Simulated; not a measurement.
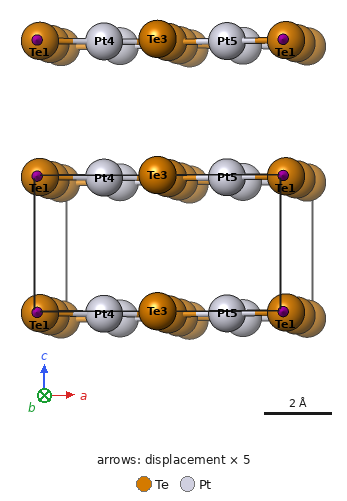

A relaxation of crystalline Te3Pt2 (a generated structure, set up in Cmmm) (coarse preliminary run). The starting structure is drawn; purple arrows show the displacements (the part carried along by the change of the cell is left out), 5 times their true length.

A ball-and-stick model of the conventional cell (2 times the calculation's cell), repeated 1 × 1 × 2 with one cell outlined, seen from a free direction. Lengths and directions refer to the drawn axes.

These are results of DFT PBE, scalar-relativistic, plane waves, PAW, not measurements. Settings: plane-wave cutoff 420 eV; k-point mesh 4 × 4 × 4; occupations gaussian; smearing width 0.1 eV; no spin polarisation; cell and atoms relaxed; force threshold 0.04 eV/Å; at most 70 steps.

Question: What happened in the run?

Answer: Over 12 accepted moves (14 points after the start) the energy falls by 14.090 eV per cell of the calculation. Largest force component: 16 eV/Å at the start, 0.016 eV/Å at the end. Pressure: 56.63 GPa at the start and −0.13 GPa at the end. At 2 points the geometry stayed and the basis and grid were re-selected for the new cell (energy shift of 72.3 meV per cell of the calculation at most each time). The largest moves relative to the cell, 0.23 Å, are those of Te atoms. Pt stays in place. The volume changes by −5.5 %, with a 7.480 → 9.246 Å (+23.6 %), b 9.657 → 9.863 Å (+2.1 %), c 4.121 → 3.084 Å (−25.2 %). Some distances before and after: Te–Te 4.121 → 3.084 Å, Pt–Te 2.022 → 2.524 Å, Te–Te 3.290 → 2.903 Å, Te–Te 3.184 → 3.480 Å. Among the angles between lasting bonds that change: Pt–Te–Pt 135.3° → 132.6°. The space group stays Cmmm (No. 65). The run took 6.2 min on 1 thread of Intel(R) Xeon(R) Processor @ 2.50GHz (Skylake/Cascade Lake), with other jobs on the host, peak memory 0.5 GiB.

Limits of the set-up: the k-point mesh may be coarse for a cell with partly filled bands; without a dispersion correction the spacing of layers or molecules that only dispersion holds together is unreliable.
